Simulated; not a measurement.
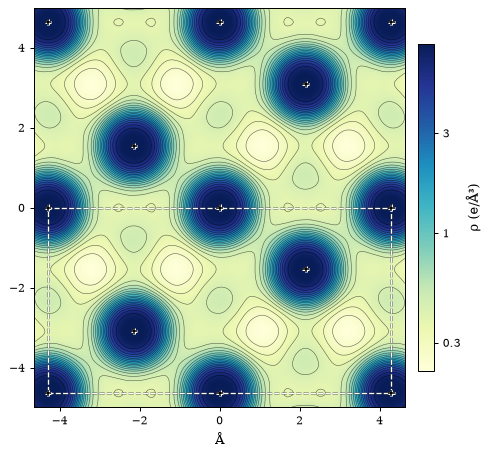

The valence charge density (pseudo) on a plane through atoms (crosses mark nuclei in the plane).

These are results of an electronic-structure code, DFT, RPBE, plane waves (420 eV) with PAW, scalar-relativistic, not measurements.

Candidates:
A. Fe, a = 2.42 Å, b = 4.48 Å, c = 8.40 Å, α = 90.00°, β = 89.99°, γ = 90.00°. Space group Fddd; set up as Fe, beta-Sn type; a generated structure, not necessarily the stable one; changed on purpose from its base cell (volume × 0.92); computed pressure about 14 GPa in this cell; spin-polarised.
B. Os, a = 2.68 Å, b = 2.68 Å, c = 8.59 Å, α = 90.00°, β = 90.00°, γ = 120.00°. Space group P6₃/mmc; set up as Os, dhcp; a generated structure, not necessarily the stable one; changed on purpose from its base cell (volume × 0.92); computed pressure about 38 GPa in this cell; computed without spin polarisation.
C. Co, a = 2.80 Å, b = 2.80 Å, c = 2.80 Å, α = 90.00°, β = 90.00°, γ = 90.00°. Space group Im-3m; set up as Co, bcc; a generated structure, not necessarily the stable one; a base cell at its own volume; computed pressure about 8 GPa in this cell; spin-polarised.

Which candidate gave the map?

Answer. Candidate B: Os on the (110) plane of the conventional cell, which holds Os. Os–Os (2.65 Å): ρ at the midpoint is about 0.52 e/Å³.

Time and hardware: 3 timed runs behind this (RPBE equation of state; inputs of 2 to 4 atoms) needed 4.5 to 32 s of wall time each, on 2 threads of Arm Neoverse V2 or Intel Xeon Platinum 8259CL (Skylake/Cascade Lake). Launch command of the longest: `dft run input.yaml --threads 2 --pin off --max-ram 5120MiB --backend cpu --events-out ev --progress --plain --runs-dir out`. The hosts were shared, and the program was a development build.
